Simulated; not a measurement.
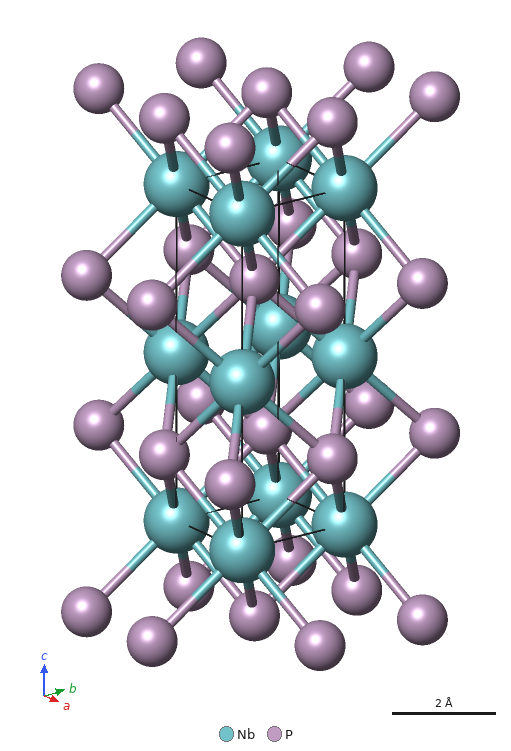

This ball-and-stick model is shown slightly off an axis. The parallelepiped is the conventional unit cell. The first bonded neighbours in the surrounding cells are also shown. Cell: a = 3.32 Å, b = 3.32 Å, c = 6.72 Å, α = 90.00°, β = 90.00°, γ = 120.00°.

Starting structure: a structure type filled with these elements by a generator (whether the compound takes this form wasn't checked). Earlier steps of the study, as a rule a relaxation of our own, may have changed the cell and positions, so they can lie some per cent off the listed ones. The program was used for an electronic-structure calculation on it.

What is this?

Answer. The formula is NbP. It belongs to space group P6_3/mmc (No. 194) and has a primitive hexagonal lattice. It belongs to the family called nickel arsenide (NiAs) type. The cell holds 4 atoms (2 Nb, 2 P), Z = 2. Each Nb has six P in a distorted octahedral arrangement at about 2.5 Å. The P atoms are each bonded to six Nb in a trigonal prismatic arrangement at about 2.5 Å. Some metal-metal contacts may not be counted. The bonds build a three-dimensional framework.

Theory: DFT PBE, scalar-relativistic, plane waves, PAW. Numerical settings: 420 eV cutoff, k-point mesh 10×10×8, Gaussian smearing of 0.05 eV, no spin polarisation.

Predict the gap.

Answer. No gap: in this calculation bands cross the Fermi level.

How are the electrons shared out in a Bader analysis?

Answer. Nb +1.20 e; P -1.20 e.

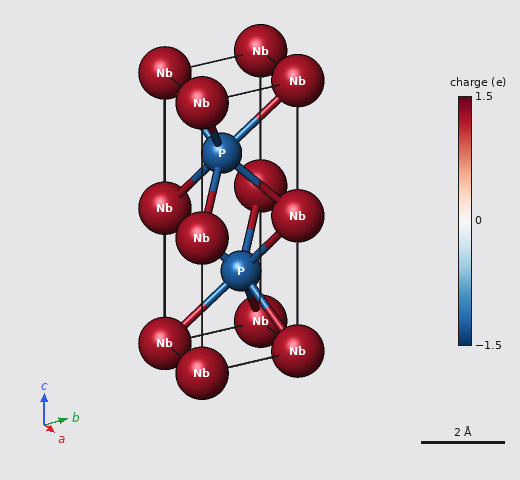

The atoms coloured by those charges. The run's cell of 4 atoms is drawn.

Does this geometry sit at a stationary point of the energy?

Answer. Yes. All forces vanish to within 0.01 eV/Å. The pressure is 0.0 GPa, close to zero.

Run time: the PBE single point behind this (4 atoms in its input) took 23 s on 2 threads of Arm Neoverse V2, with a peak memory of 0.47 GiB. Launch command: `dft run input.yaml --threads 2 --pin off --max-ram 2662MiB --backend cpu --events-out ev --progress --plain --runs-dir out`. The host was shared with other jobs. The program was a development build.
